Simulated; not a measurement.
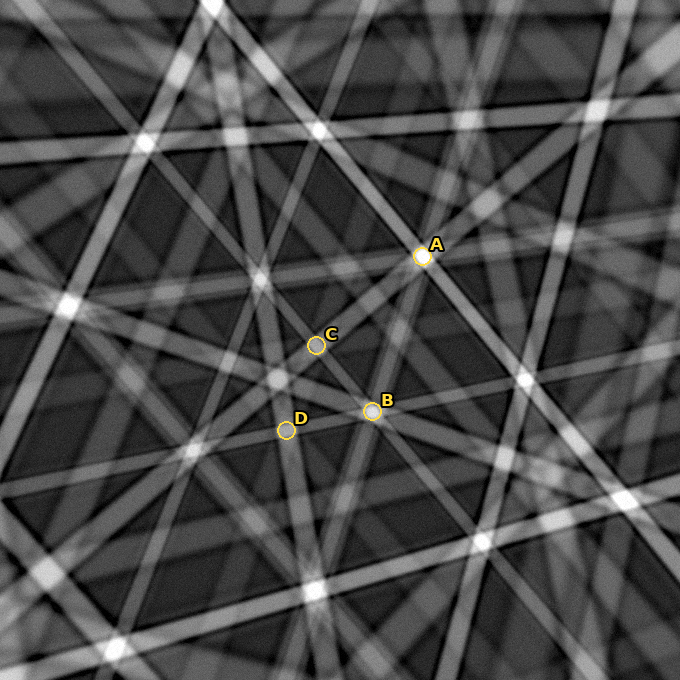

Simulated Kikuchi (electron backscatter) pattern at 30 kV: kinematic bands of width 2θ(Bragg) in gnomonic projection, seen from the camera side; the frame spans ±42° from its centre. Crystal: Mo, space group R-3m (No. 166), a = 2.93 Å, c = 18.95 Å (hexagonal axes). Structure: the geometry relaxed with DFT PBEsol, scalar-relativistic, plane waves, PAW; the starting structure was generated, so it need not be a known form of this composition.

Pole A is [2-21] and pole B is [-1-21].

Index the poles C and D.

C is [1-12], 20.5° from A and 12.9° from B. D is [-2-12], 32.6° from A and 12.9° from B.

Which band joins A and C, and how wide is it?

It comes from the planes common to both zones. The strongest order is 1 1 0 with d = 1.463 Å, so the band is 2θ = 2.7° wide (λ = 0.0698 Å).

The PBEsol cell relaxation behind this (3 atoms in its input) needed 3.3 min of wall time on one thread (processor not recorded). The program was a development build.
